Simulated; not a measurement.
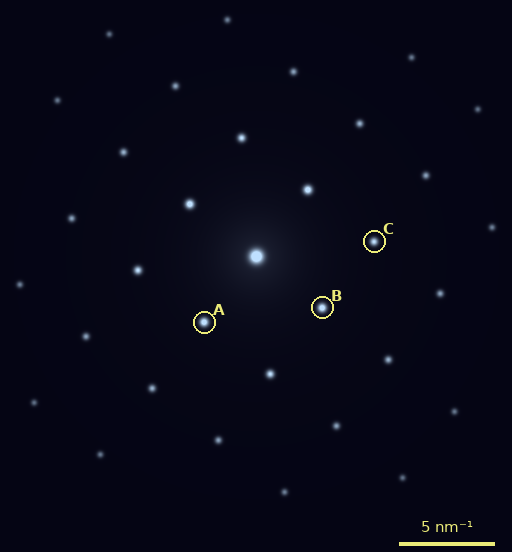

Simulated selected-area electron diffraction pattern (100 kV, kinematic approximation, thin crystal, B = 0.5 Å² for all atoms). The zone axis points towards the electron source and the pattern is seen from the source side.

Crystal: Co, space group Pm-3m (No. 221), a = 2.255 Å. Structure: the input geometry of an electronic-structure calculation (not necessarily at equilibrium); the starting structure was generated, so it need not be a known form of this composition.

Spot A is indexed -1 0 0 and spot B 0 -1 0.

Question: What are the indices of the remaining marked spot?

Answer: C = −A + B = 1 -1 0 (d = 1.595 Å).

Question: Find the zone axis.

Answer: The cross product of A and B is parallel to [001]; every spot obeys hu + kv + lw = 0.

Question: What are the spacings of A and B and the angle between them?

Answer: d(A) = 2.255 Å, d(B) = 2.255 Å, and the angle is 90.0°.

The calculation behind this took 3.9 s (wall time) on 2 threads of Arm Neoverse V2. The host was shared, so the time is rough. The program was a development build.
